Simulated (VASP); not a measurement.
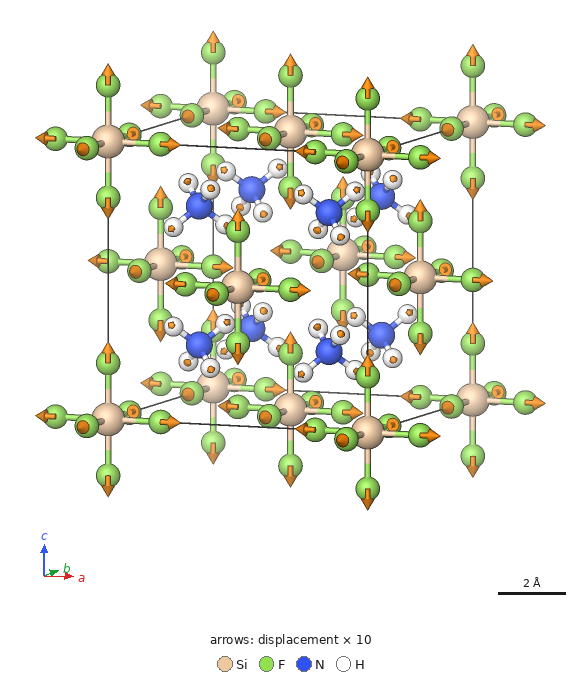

A relaxation of solid SiH₈N₂F₆ (a generated structure, set up in Fm-3m). The starting structure is drawn; orange arrows show the displacements (the part carried along by the change of the cell is left out), magnified 10 times.

A ball-and-stick model of the conventional cell (4 times the calculation's cell), seen slightly off an axis. Lengths and directions refer to the drawn axes.

The run lets cell and atoms move.

Theory: Kohn-Sham DFT of a periodic cell, PBE with D3(BJ), VASP PAW PBE potentials, recommended in VASP.

Input file:
```
SYSTEM = SiH8N2F6
PREC = Accurate
ENCUT = 600
EDIFF = 1E-6
ISMEAR = 0
SIGMA = 0.05
LREAL = .FALSE.
LASPH = .TRUE.
NELM = 60
ALGO = Normal
ISIF = 3
LWAVE = .FALSE.
LCHARG = .FALSE.
GGA = PE
IVDW = 12
IBRION = 2
NSW = 40
EDIFFG = -0.02
```

Command:
```bash
cat potpaw_PBE.64/Si/POTCAR potpaw_PBE.64/F/POTCAR potpaw_PBE.64/N/POTCAR potpaw_PBE.64/H/POTCAR > POTCAR
mpirun -np 1 vasp_std > vasp.out
```

Atoms of which element are displaced furthest, and by how much?

Fluorine: up to 0.067 Å, against 0.022 Å for hydrogen.

Describe the change and its energy.

The largest moves relative to the cell, 0.067 Å, are those of F atoms. Largest moves by element: F 0.067 Å, H 0.022 Å. N and Si stay in place. The volume changes by −7.5 %, with a = b = c 8.395 → 8.181 Å (−2.5 %). Some distances before and after: F–Si 1.700 → 1.724 Å. The space group stays Fm-3m (No. 225). After 11 geometry steps the energy has fallen by 7.2 meV per atom. Largest force component: 0.73 eV/Å at the start, 0.0043 eV/Å at the end. The pressure goes from 0.47 to −0.01 GPa.

Run time: the PBE+D3(BJ) cell relaxation behind this (17 atoms in its input) took 8.1 min on one MPI rank of Intel Xeon Platinum 8488C (Sapphire Rapids). The host was shared with other jobs.
